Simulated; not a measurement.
## Al: geometry relaxation

System: Al (2 atoms in the cell).
Method: DFT, PBEsol, plane waves, PAW.

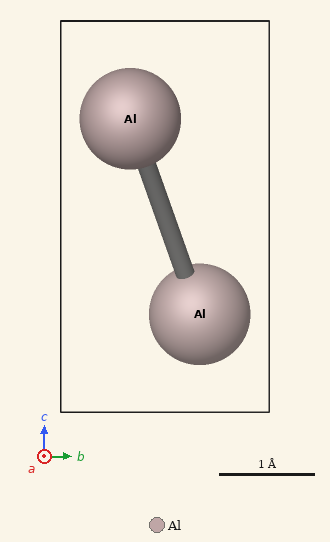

Figure 1. The structure as given in the input (ball-and-stick view of the cell of the calculation, along the a axis). An atom can appear more than once, as a periodic image.

## What the run reported

```csv
quantity,value
outcome,refused by the program
space group (tolerance 0.01 Å),P6₃/mmc (194)
hardware,"1 thread of Arm Neoverse V1, 112 GiB of memory available, shared host"
```

## Diagnosis

This input holds a deliberate fault: a moment without spin polarisation (`magnetization` and `crystal.atoms[0].spin`). The program refused the input: “inconsistent input (magnetization.spin_polarized): false but per-atom `spin:`, `per_species`, `initial_magnetization`, `magnetic_field`, or `spin_locking` is set”

## Input file
```yaml
crystal:
  lattice:
    - [2.5306377861, 0.0, 0.0]
    - [-1.2653188931, 2.1915966106, 0.0]
    - [0.0, 0.0, 4.116867629]
  atoms:
    - { symbol: Al, position: [0.3333333333, 0.6666666667, 0.25], spin: 2.0 }
    - { symbol: Al, position: [0.6666666667, 0.3333333333, 0.75] }
kpoints:
  mp_grid: { grid: [17, 17, 9] }
scf:
  occupations: { method: fermi_dirac, width: 0.05 }
  max_iter: 60
hamiltonian:
  xc: pbesol
  pseudopotentials: { kind: paw }
output:
  forces: true
  stress: true
relax:
  f_tol: 0.005
  max_steps: 30
  cell: { stress_tol: 0.21, fix: [volume] }
```

Launch command:
```bash
dft run input.yaml --threads 1 --pin off --max-ram 2048MiB --backend cpu --events-out ev --progress --plain --runs-dir out
```

## Output
```
Error: inconsistent input (magnetization.spin_polarized): false but per-atom `spin:`, `per_species`, `initial_magnetization`, `magnetic_field`, or `spin_locking` is set
```

Time and hardware: the run behind this (2 atoms in its input) lasted 0.02 s of wall time on one thread of Arm Neoverse V1. The machine was shared, and the program was a development build.
